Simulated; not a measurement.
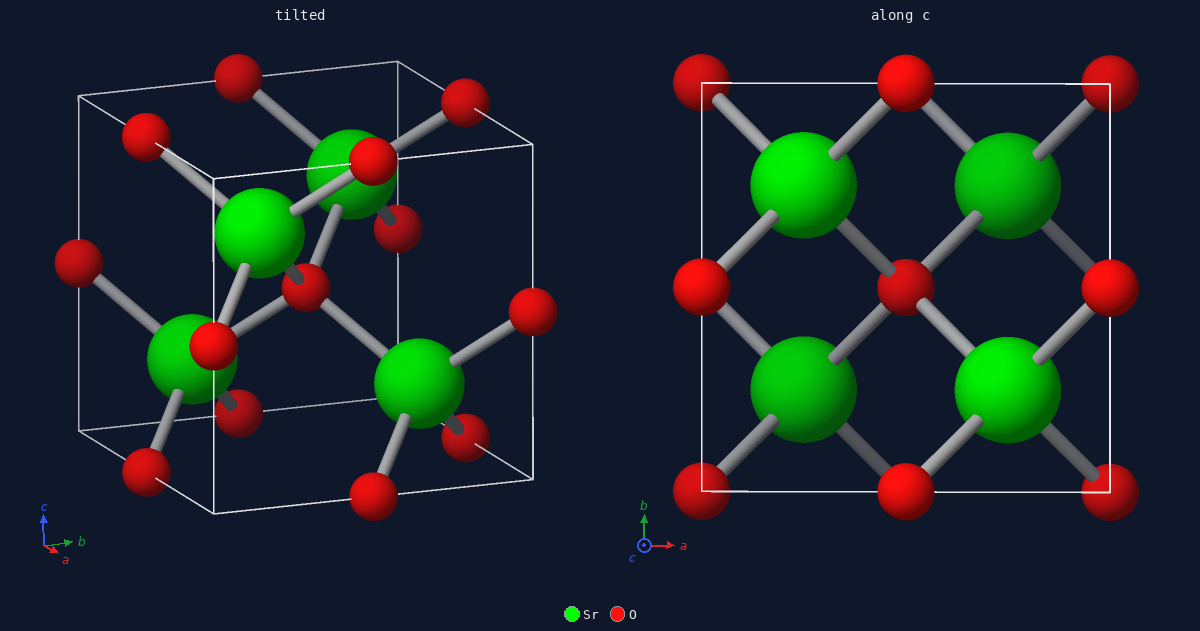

The image is a ball-and-stick drawing of a crystal, viewed slightly off an axis and along the c axis. The frame is the drawn cell (a repeat of the simulation cell); atoms at its boundary are shown with their periodic copies.

SrO, a = 5.577 Å, b = 5.577 Å, c = 5.577 Å, α = 90.15°, β = 90.15°, γ = 90.15°. Strictly the space group is R3m (No. 160, within 0.01 Å). It is a distorted form of a face-centred cubic structure, space group F-43m (No. 216) within 0.25 Å: zinc blende (sphalerite type). It goes back to a structure type filled with these elements by a generator (whether the compound takes this form wasn't checked). The cell was then strained or its atoms displaced on purpose. It went into a calculation with the program.

This one geometry was computed with an electronic-structure code (DFT, plane waves, PAW) at three levels of theory: r2SCAN, PBE and HSE06. It was relaxed with r2SCAN and then strained.

Q: How does the band gap change with the level of theory?

A: PBE: a gap of 2.53 eV, indirect; r2SCAN: a gap of 2.90 eV, indirect; HSE06: a gap of 3.86 eV, indirect.

Q: Collect the results in a table.

A:
| level | cutoff (eV) | k-mesh of the run's cell | gap (eV) | pressure (GPa) |
| --- | --- | --- | --- | --- |
| r2SCAN | 500 | 8×8×8 | 2.90 | 0.3 |
| PBE | 420 | 8×8×8 | 2.53 | 1.2 |
| HSE06 | 420 | 6×6×6 | 3.86 | -0.1 |

Gaps are taken on the k-mesh or band path of each run.

Wall times with 2 atoms in the input: PBE single point, 2.8 s; r2SCAN single point, 5.5 s; HSE06 single point, 71 s. They ran on 4 threads (processor not recorded). Launch command: `dft run input.yaml --threads 4 --pin off --max-ram 3686MiB --backend cpu --events-out ev --progress --plain --runs-dir out`. This isn't a like-for-like benchmark. The program was a development build.
